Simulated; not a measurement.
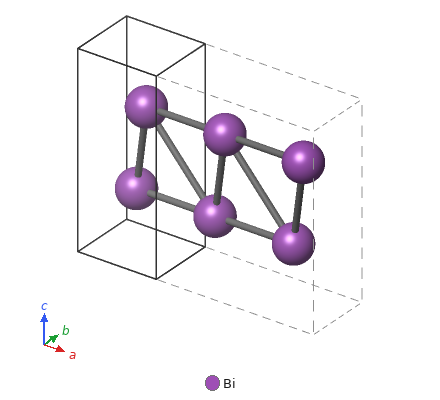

Bi (P6_3/mmc, No. 194): the input geometry of a calculation; the starting structure was generated, so it need not be a known form of this composition.

```yaml
crystal:
  lattice:
    - [3.56450, 0.00000, 0.00000]
    - [-1.78225, 3.08695, 0.00000]
    - [0.00000, 0.00000, 5.86500]
  atoms:
    - { symbol: Bi, position: [0.33333, 0.66667, 0.25000] }
    - { symbol: Bi, position: [0.66667, 0.33333, 0.75000] }
```

Q: What will a HAADF-like image along [310] show? The image is simulated as a sum over atoms of Z^1.7, blurred by a 0.66 Å probe (no channelling). Shot noise was added.

A: The columns repeat on a rectangular net of 1.17 × 5.87 Å (plane group p2mg). All columns are alike (Bi). The shortest distance between visible columns is 1.17 Å in projection. Along the beam the structure repeats every 9.43 Å (by the cell; the image doesn't show it).

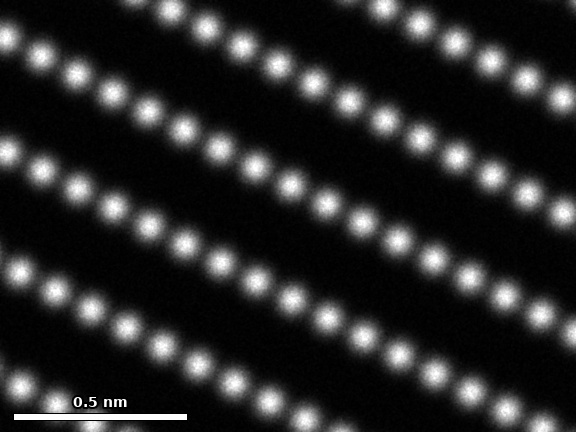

The simulated image.

Cost: the calculation behind this (2 atoms in its input) took 4.1 s on 2 threads of Intel Xeon Platinum 8488C (Sapphire Rapids). The host was shared with other jobs. The program was a development build.
